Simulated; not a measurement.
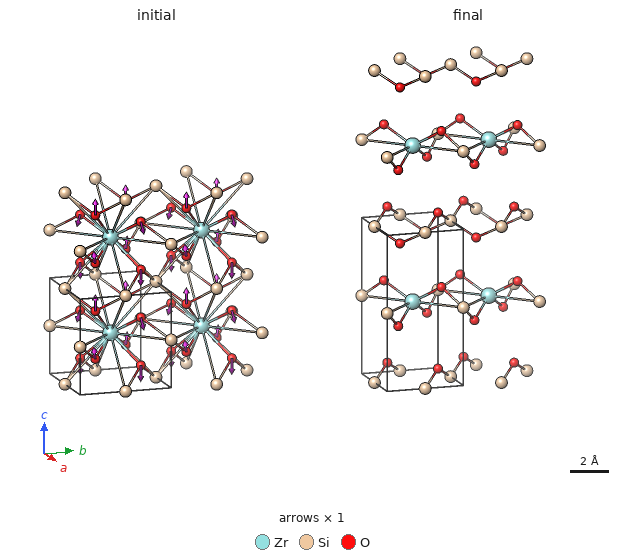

The structure of solid ZrSi3O8 (a generated structure, set up in P-42m) (coarse preliminary run) before (left) and after (right) a relaxation, at one scale. The purple arrows give the displacements (the part carried along by the change of the cell is left out), at their true length.

Style: ball-and-stick. Shown: the cell of the calculation, repeated 1 × 2 × 2 with one cell outlined, slightly off an axis.

All numbers below come from DFT PBE, scalar-relativistic, plane waves, PAW.

The input:
```yaml
crystal:
  lattice:
    - [5.08584733, 0.0, 0.0]
    - [0.0, 5.08584733, 0.0]
    - [0.0, 0.0, 5.21945004]
  atoms:
    - { symbol: Zr, position: [0.5, 0.5, 0.5] }
    - { symbol: Si, position: [0.5, 0.0, 0.0] }
    - { symbol: Si, position: [0.0, 0.5, 0.0] }
    - { symbol: Si, position: [0.0, 0.0, 0.5] }
    - { symbol: O, position: [0.75, 0.25, 0.30177492] }
    - { symbol: O, position: [0.25, 0.75, 0.30177492] }
    - { symbol: O, position: [0.75, 0.25, 0.80177492] }
    - { symbol: O, position: [0.25, 0.75, 0.80177492] }
    - { symbol: O, position: [0.75, 0.75, 0.69822508] }
    - { symbol: O, position: [0.25, 0.25, 0.69822508] }
    - { symbol: O, position: [0.75, 0.75, 0.19822508] }
    - { symbol: O, position: [0.25, 0.25, 0.19822508] }
basis:
  ecutwfc: 420
kpoints:
  mp_grid: { grid: [4, 4, 4] }
hamiltonian:
  xc: pbe
scf:
  occupations: { method: gaussian, width: 0.1 }
  lower_state_search: "off"
output:
  forces: true
  stress: true
  eigenvalues: true
relax:
  adjacent_minimum: "off"
  f_tol: 0.04
  max_steps: 70
  cell: { stress_tol: 0.4 }
```

Launched with:
```bash
dft run input.yaml --threads 1 --pin off --max-ram 2560MiB --backend cpu --events-out ev --progress --plain --runs-dir out
```

**What changed between the two?**

The largest moves relative to the cell, 0.93 Å, are those of O7, O8, O11 and O12. O7 goes along +c. Si and Zr stay in place. The volume changes by +14.2 %, with a = b 5.086 → 4.258 Å (−16.3 %), c 5.219 → 8.506 Å (+63.0 %). Some distances before and after: Si4–O11 2.390 → 3.805 Å, Zr1–O11 2.390 → 3.802 Å, Si2–O10 2.390 → 3.612 Å, Zr1–Si2 3.644 → 4.756 Å. Near contacts open, among them: Zr1–O11 (2.39 → 3.80 Å), Zr1–O12 (2.39 → 3.80 Å), Zr1–O7 (2.39 → 3.80 Å), Zr1–O8 (2.39 → 3.80 Å). Bond angles that change, for instance: O5–Si4–O6 120.2° → 106.7°, Zr1–O9–Si4 120.2° → 113.5°, O5–Si4–O9 104.4° → 110.9°. The space group stays P-42m (No. 111). After 24 accepted moves (33 points after the start) the energy has fallen by 10.557 eV per cell of the calculation. Largest force component: 2.2 eV/Å at the start, 0.0031 eV/Å at the end. Pressure: −30.99 GPa at the start and 0.11 GPa at the end. The line search rejected the trial steps at points 12, 27 of the run, counted from 0. The SCF was repeated 7 times at an unchanged geometry on a basis and grid sized afresh for the cell, which shifted the energy by 0.131 eV per cell of the calculation at most. Cost: 7.1 min on 1 thread of Arm Neoverse V1, with other jobs on the host, peak memory 0.43 GiB.
